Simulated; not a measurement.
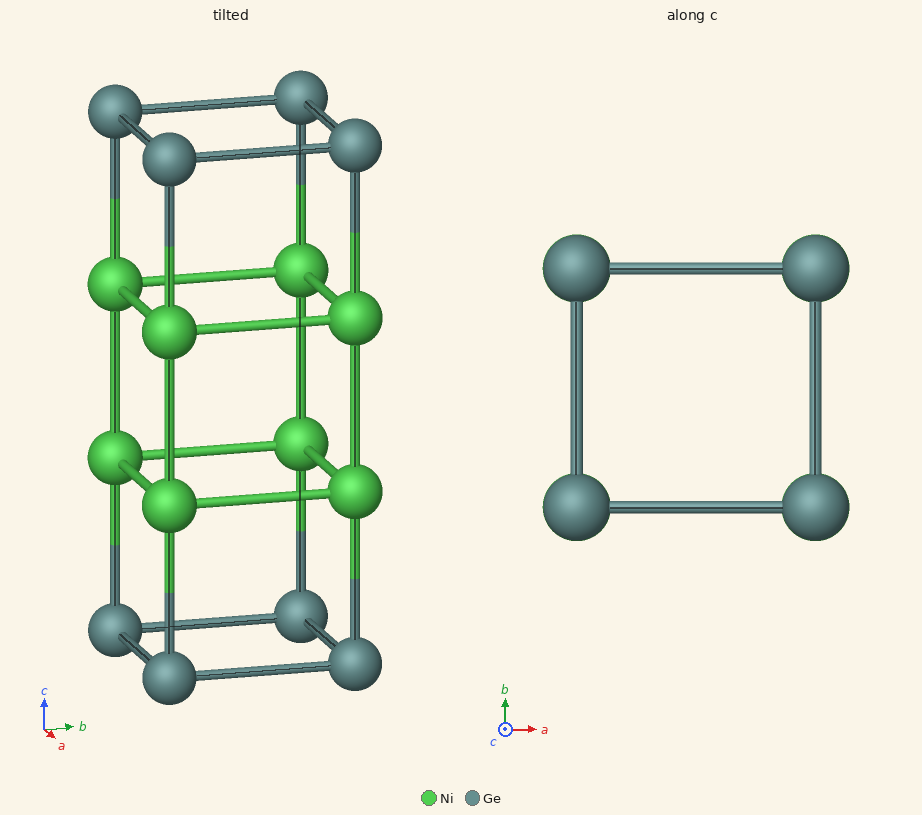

A ball-and-stick rendering, viewed slightly off an axis and along the c axis. Atoms at the boundary of the conventional unit cell (the box) are drawn once for each face, edge or corner they touch. Cell: a = 2.51 Å, b = 2.51 Å, c = 6.97 Å, α = 90.00°, β = 90.00°, γ = 90.00°.

Provenance: a random cell made by a generator, so it need not be a real form of the compound. Earlier steps of the study may have refined or changed the cell and positions. It was run through an electronic-structure code as a DFT input.

Give a description of the structure.

Formula: Ni2Ge. It is primitive tetragonal, space group P4/mmm (No. 123). In the cell are 2 Ni, 1 Ge, which makes 1 formula unit. Each Ni atom is coordinated by five Ni and one Ge in a distorted octahedral arrangement (about 2.3 to 2.5 Å to Ni, 2.3 Å to Ge). Ge bonds to four Ge and two Ni in a distorted octahedral arrangement (about 2.5 Å to Ge, 2.3 Å to Ni). The bonds build a three-dimensional framework.

All computed values are from DFT PBE, scalar-relativistic, plane waves, PAW. Settings: plane waves up to 420 eV, 18×18×8 k-mesh, Gaussian smearing of 0.1 eV, no spin polarisation (a spin-restricted run, not always the ground state).

Metal, semiconductor or insulator?

A metal: bands cross the Fermi level.

What charge does Bader's analysis assign to each element?

Ni -0.05 e; Ge +0.10 e.

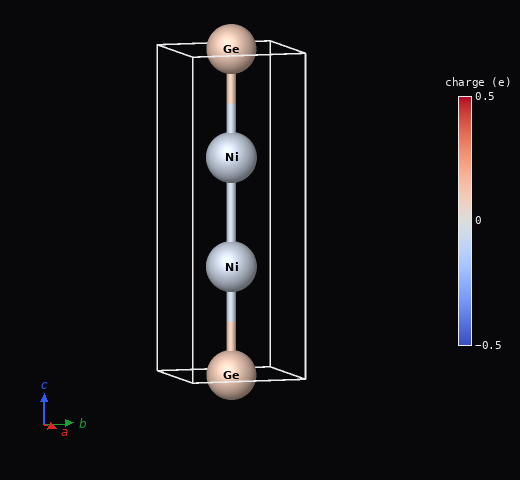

The atoms coloured by those charges. The run's cell of 3 atoms is drawn, so axes and origin can differ from the first picture.

Do the forces and the stress vanish for this geometry?

Yes. All forces vanish to within 0.01 eV/Å. The pressure is 0.0 GPa, close to zero.

The PBE single point behind this (3 atoms in its input) took 34 s of wall time on one thread of Intel Xeon 6975P-C (Granite Rapids), with a peak memory of 0.73 GiB. Command: `dft run input.yaml --threads 1 --pin off --max-ram 2560MiB --backend cpu --events-out ev --progress --plain --runs-dir out`. The host was shared, and the program was a development build.
